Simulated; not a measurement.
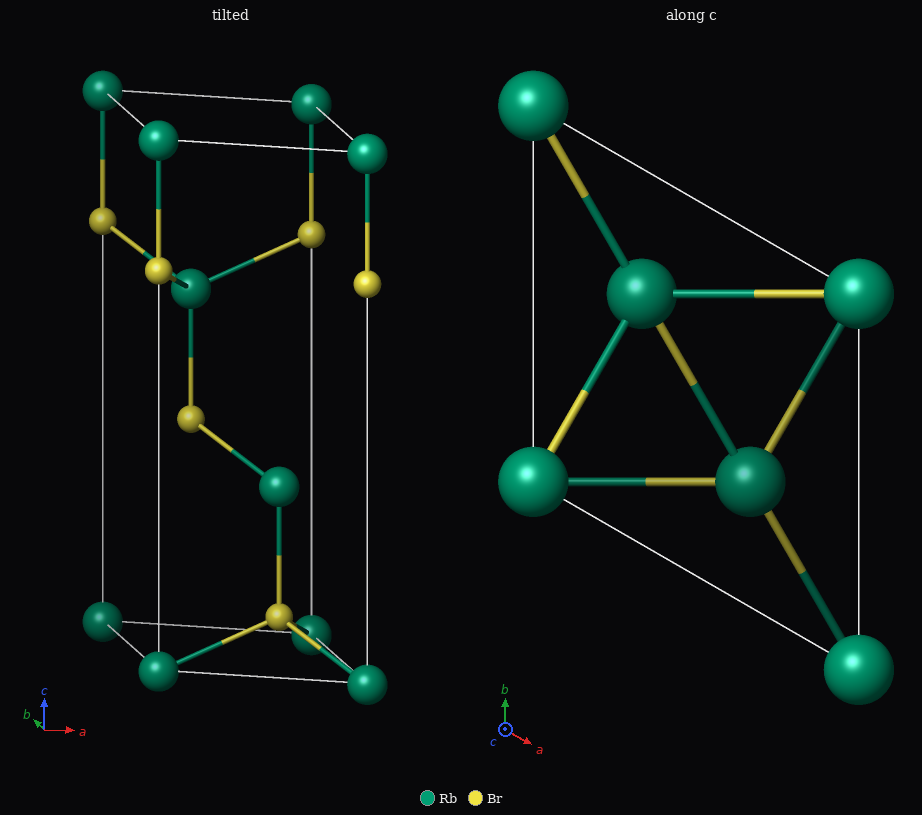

Shown here is a ball-and-stick view of the crystal, taken slightly off an axis and along the c axis. The lines enclose the conventional unit cell; boundary atoms appear with their images.

RbBr, space group R3m (No. 160), a = 5.472 Å, b = 5.472 Å, c = 13.843 Å, α = 90.00°, β = 90.00°, γ = 120.00°. Its origin is a structure type filled with these elements by a generator (whether the compound takes this form wasn't checked). The cell was then strained or its atoms displaced on purpose. The program was used for an electronic-structure calculation on it.

This one geometry was computed with an electronic-structure code (DFT, plane waves, PAW) at three levels of theory: PBE, r2SCAN and HSE06. It was relaxed with r2SCAN and then strained.

How does the band gap change with the level of theory?

PBE: a gap of 4.02 eV, indirect; r2SCAN: a gap of 4.60 eV, indirect; HSE06: a gap of 5.11 eV, indirect.

Collect the results in a table.

| level | cutoff (eV) | k-mesh of the run's cell | gap (eV) | pressure (GPa) |
| --- | --- | --- | --- | --- |
| PBE | 420 | 6×6×6 | 4.02 | -0.1 |
| r2SCAN | 500 | 6×6×6 | 4.60 | -0.3 |
| HSE06 | 420 | 4×4×4 | 5.11 | -0.2 |

Gaps are taken on the k-mesh, the band path or extra points of each run.

Wall-clock times with 2 atoms in the input: PBE single point, 1.4 s; r2SCAN single point, 3.7 s; HSE06 single point, 19 s. They ran on 4 threads (processor not recorded). Each time covers all that its run computed. The program was a development build.
